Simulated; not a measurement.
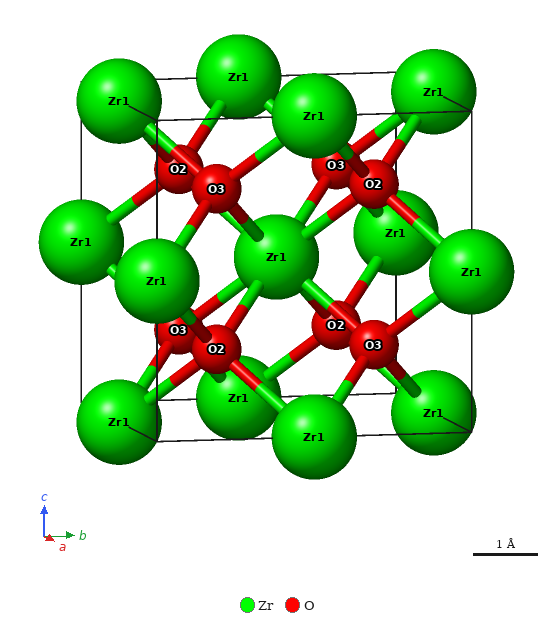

**Figure 1.** The input geometry of run 1 (ball-and-stick view of the cell 4 times as large as that of the calculation, set on its symmetry axes, seen slightly off an axis; atoms are numbered from 1 in the order of the input). Near neighbours in the crystal (not all of them lie inside the picture): Zr has 8 O at 2.22 Å; O has 4 Zr at 2.22 Å.

**ZrO2: a changed input and its effect**

System: ZrO2 (Fm-3m, 3 atoms in the cell).
Method of run 1: DFT r2SCAN, scalar-relativistic, plane waves, PAW, no spin polarisation.

The structure was made by a generator, so it may or may not be a known phase. Text and figures count atoms from 1; the logs count them from 0 in places.

Input file, run 1:
```yaml
crystal:
  lattice:
    - [0.0, 2.5579471206, 2.5579471206]
    - [2.5579471206, 0.0, 2.5579471206]
    - [2.5579471206, 2.5579471206, 0.0]
  atoms:
    - { symbol: Zr, position: [0.5, 0.5, 0.5] }
    - { symbol: O, position: [0.75, 0.75, 0.75] }
    - { symbol: O, position: [0.25, 0.25, 0.25] }
basis:
  ecutwfc: 500
kpoints:
  mp_grid: { grid: [8, 8, 8] }
  band_path: { path: [VBM, CBM], npoints: 2 }
hamiltonian:
  xc: r2scan
scf:
  occupations: { method: gaussian, width: 0.02 }
output:
  forces: false
  stress: false
  eigenvalues: true
checkpoint:
  read: start.run
  write: ck
  compress: false
  write_wavefunctions: false
  write_every: 100000
```

Command:
```bash
dft run input.yaml --threads 1 --pin off --max-ram 2560MiB --backend cpu --events-out ev --progress --plain --runs-dir out
```

Hardware: 1 thread of Arm Neoverse V2, 24 GiB of memory available, shared host.

Output, shortened to warnings, some set-up lines, iterations and results (run 1):
```
Basis set: ecut = 500 eV, 869 PW (Γ), exchange–correlation on 108×108×108 points (64 copies of the dense FFT grid, shifted against one another)
Symmetry: 48 space group operations
k-points: 29 of 512
Initial density: read from a saved state, or passed on in memory by an earlier SCF of this step, an earlier step, the calling program or the single point that the run made first
[...]
SCF iter   1: F=—  HF=-5338.052997 eV  |F-HF|=—  |Δ(HF+E_count)|=         —  Δρ=1.19e-5  dr2=1.69e-8  dr2_τ=5.83e-9  ethr=3.45e-8  ⟨swp⟩=3.3  Hψ=3656  notcnv=0
SCF iter   2: F=-5338.052997 eV  HF=-5338.052997 eV  |F-HF|=3.73e-10  |Δ(HF+E_count)|=   3.32e-9  Δρ=7.39e-6  dr2=7.14e-9  dr2_τ=1.43e-9  ethr=7.03e-11  ⟨swp⟩=4.7  Hψ=1549  …
SCF 1 converged in 2 iterations: F = -5338.052997 eV  dr2 = 7.14e-9
NSCF: frozen V_eff on 16 k-points
NSCF: frozen V_eff on 16 k-points
NSCF: frozen V_eff on 16 k-points
NSCF: frozen V_eff on 4 k-points
NSCF: frozen V_eff on 6 k-points
NSCF: frozen V_eff on 5 k-points
NSCF: frozen V_eff on 5 k-points
NSCF: frozen V_eff on 5 k-points
NSCF: frozen V_eff on 3 k-points
NSCF: frozen V_eff on 3 k-points
SCF converged after 2 iterations
Free energy (F): -5338.052997 eV
Harris-Foulkes:  -5338.052997 eV  (|F-HF|=3.73e-10)
Internal energy: -5338.052997 eV  (E = F + TS)
E sigma→0 (E₀):  -5338.052997 eV
Fermi energy:    13.511709 eV
--- Per-component energies (eV) ---
  E_band       = -86.359730
  E_kinetic    = 687.944368
  E_local      = -1151.323374  (includes V_loc(G=0)·N_el)
  E_nonlocal   = 169.212472
  E_hartree    = 380.228768
  E_xc         = -305.359264
  E_vxc        = -425.925623  (∫ρ·V_xc dr)
  E_paw        = -3289.336206  (= ΣΔE_a)
  E_vpaw       = -152.526266  (= ΣTr[D̂ρ^β])
  E_aug_tail   = 0.002082  (compensation charges beyond the density's cutoff)
  E_vtau       = 25.799744  (kinetic-family band-sum trace: ∫τ·v_τ [+ j·A + Jᵃ·Aᵃ] dr)
  E_ewald      = -1829.193220
  E_core_change = -0.228623  (= ΣΔE_core)
  E_smearing   = -0.000000  (= −TS)
  E_closure    = 0.000000  (closes the sum)
  Σ components = -5338.052997   (vs F -5338.052997, Δ=0.00e0)
```

For run 2 the input was changed thus:
```diff
-  ecutwfc: 500
+  ecutwfc: 420
-  xc: r2scan
+  xc: pbe
```

Predict how the results change.

The total energies belong to different methods, so their difference says nothing on which is more stable or more accurate. The gap on the mesh goes from 3.84 to 3.32 eV. The functional changes from r2SCAN to PBE. The plane waves at Γ go from 869 to 645.

Output, shortened to warnings, some set-up lines, iterations and results (run 2):
```
Warning: checkpoint.read: basis.xc_grid differs: saved 2, current 1 (points along each axis for each point of the dense box; where the key is left out runs that use forces, runs that use the stress, dielectric runs by a finite field, finite-displacement phonons, runs of phonons.displacement_patterns under a GGA or a meta-GGA, phonons by method: dfpt, dielectric runs by the response, runs on …
Basis set: ecut = 420 eV, 645 PW (Γ)
Symmetry: 48 space group operations
k-points: 29 of 512
Initial density: read from a saved state, or passed on in memory by an earlier SCF of this step, an earlier step, the calling program or the single point that the run made first
[...]
SCF iter   1: F=—  HF=-5323.820490 eV  |F-HF|=—  |Δ(HF+E_count)|=         —  Δρ=4.98e-6  dr2=4.69e-9  ethr=4.51e-8  ⟨swp⟩=3.4  Hψ=3613  notcnv=0
SCF iter   2: F=-5323.820490 eV  HF=-5323.820490 eV  |F-HF|=8.89e-10  |Δ(HF+E_count)|=   4.01e-9  Δρ=3.23e-6  dr2=1.99e-9  ethr=1.95e-11  ⟨swp⟩=5.2  Hψ=1622  notcnv=0
SCF 1 converged in 2 iterations: F = -5323.820490 eV  dr2 = 1.99e-9
NSCF: frozen V_eff on 16 k-points
NSCF: frozen V_eff on 16 k-points
NSCF: frozen V_eff on 16 k-points
NSCF: frozen V_eff on 4 k-points
NSCF: frozen V_eff on 6 k-points
NSCF: frozen V_eff on 5 k-points
NSCF: frozen V_eff on 5 k-points
NSCF: frozen V_eff on 5 k-points
NSCF: frozen V_eff on 3 k-points
NSCF: frozen V_eff on 3 k-points
SCF converged after 2 iterations
Free energy (F): -5323.820490 eV
Harris-Foulkes:  -5323.820490 eV  (|F-HF|=8.89e-10)
Internal energy: -5323.820490 eV  (E = F + TS)
E sigma→0 (E₀):  -5323.820490 eV
Fermi energy:    13.564740 eV
--- Per-component energies (eV) ---
  E_band       = -66.666702
  E_kinetic    = 686.587504
  E_local      = -1151.702134  (includes V_loc(G=0)·N_el)
  E_nonlocal   = 171.102761
  E_hartree    = 379.859952
  E_xc         = -311.768306
  E_vxc        = -382.578460  (∫ρ·V_xc dr)
  E_paw        = -3268.712032  (= ΣΔE_a)
  E_vpaw       = -149.801803  (= ΣTr[D̂ρ^β])
  E_aug_tail   = 0.004986  (compensation charges beyond the density's cutoff)
  E_ewald      = -1829.193220
  E_smearing   = -0.000000  (= −TS)
  E_closure    = 0.000000  (closes the sum)
  Σ components = -5323.820490   (vs F -5323.820490, Δ=0.00e0)
```

The two runs side by side:

| quantity | run 1 | run 2 |
| --- | --- | --- |
| outcome | converged | converged |
| free energy per atom (eV) | −1779.3510 | −1774.6068 |
| gap on the mesh (eV) | 3.84 | 3.32 |
| irreducible k-points | 29 | 29 |
| plane waves at Γ | 869 | 645 |
| wall time (shared host) | 3.2 s | 1.4 s |
